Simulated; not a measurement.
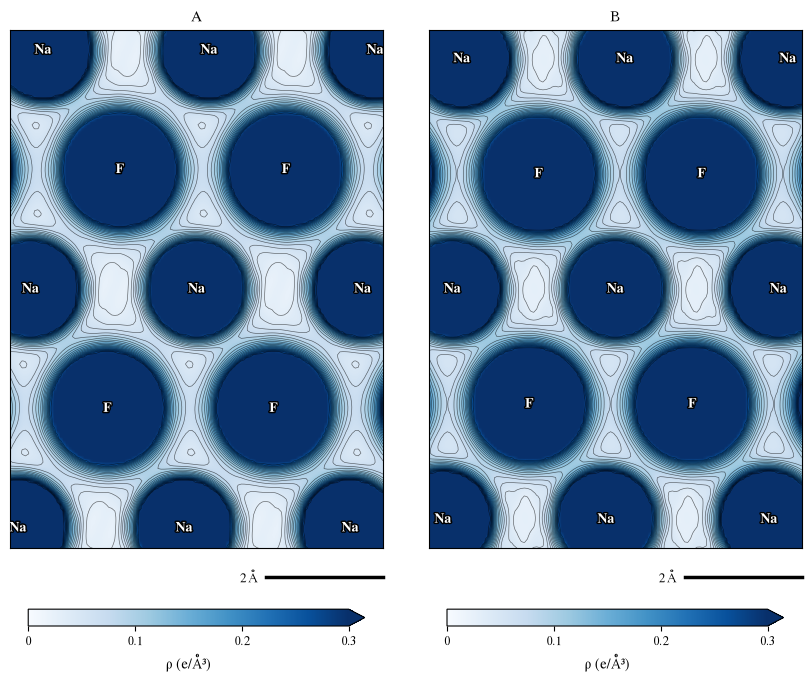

NaF. The valence electron density of two cells that differ in size and shape, on the (101̄) plane of each (indices in the axes of the calculation cell), at one length scale and on one colour scale; one has 10.9 and the other 11.5 Å³ an atom.

Computed with an electronic-structure code, DFT, HSE06, plane waves, PAW.

The density is the valence pseudo-density of a PAW calculation; it isn't the true density close to the nuclei.

The larger cell:

```
Na F
1.0
     2.84647    0.05298    0.05298
     0.05298    2.84647    0.05298
     0.05298    0.05298    2.84647
Na F
1 1
Direct
  0.00000 0.00000 0.00000
  0.50000 0.50000 0.50000
```

The smaller cell: a = 2.795 Å, b = 2.795 Å, c = 2.793 Å, α = 90.00°, β = 90.00°, γ = 86.69°.

### Which panel shows the smaller cell, and what does the compression change?

Panel B is the smaller cell, by 5 % in volume. From the larger cell to the smaller, the shortest Na–F contact goes from 2.43 to 2.37 Å, and the density at its midpoint from 0.11 to 0.13 e/Å³; the pressure goes from −1.1 to 2.0 GPa; the Kohn–Sham gap goes from 8.0 eV to 8.3 eV.

Timing: of two timed runs behind this (HSE06 single point; inputs of 2 atoms), the shorter took 20 s of wall time and the longer 23 s, on 4 threads (processor not recorded). Launch command: `dft run input.yaml --threads 4 --pin off --max-ram 3686MiB --backend cpu --events-out ev --progress --plain --runs-dir out`. The program was a development build.
